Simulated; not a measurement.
```xyz
8
Lattice="3.8957 3.8957 0.0000 -3.8957 3.8957 0.0000 0.0000 0.0000 5.5092" Properties=species:S:1:pos:R:3 pbc="T T T"
Mg   -1.9479    1.9479    0.0000
Mg    0.0000    0.0000    2.7546
Mg    1.9479    1.9479    0.0000
Mg    0.0000    3.8957    2.7546
Se    0.0000    0.0000    0.0000
Se   -1.9479    1.9479    2.7546
Se    0.0000    3.8957    0.0000
Se    1.9479    1.9479    2.7546
```

Space group Fm-3m; a structure generated by program, which may or may not match a known phase.

Method: DFT PBE, scalar-relativistic, plane waves, PAW.

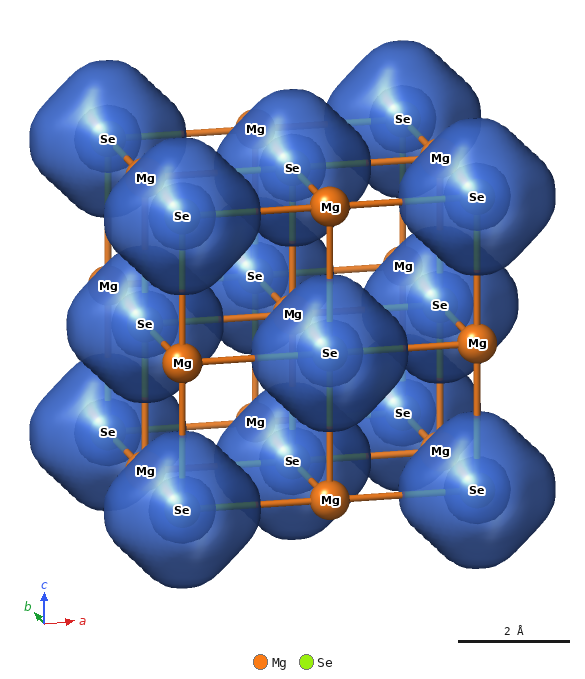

MgSe. Isosurface of the ELF at 0.7 (blue), seen slightly off an axis. Only the valence region is drawn (cores and ρ < 0.01 e/Å³ removed). Sticks mark near contacts.

> What do the ELF domains correspond to?

The ELF exceeds this value in four regions wrapped around Se (the valence shell of each), counted in one cell of 8 atoms. Any copies at cell faces, edges or corners count once. Along the contacts the grid gives the following. Mg–Se (2.75 Å): the ELF is about 0.75 at the midpoint; a closed-shell, largely ionic contact.

Cost: the PBE single point behind this (2 atoms in its input) took 21 s of wall time on one thread of Arm Neoverse V1, with a peak memory of 0.38 GiB. The command was `dft run input.yaml --threads 1 --pin off --max-ram 2560MiB --backend cpu --events-out ev --progress --plain --runs-dir out`. The host was shared, and the program was a development build.
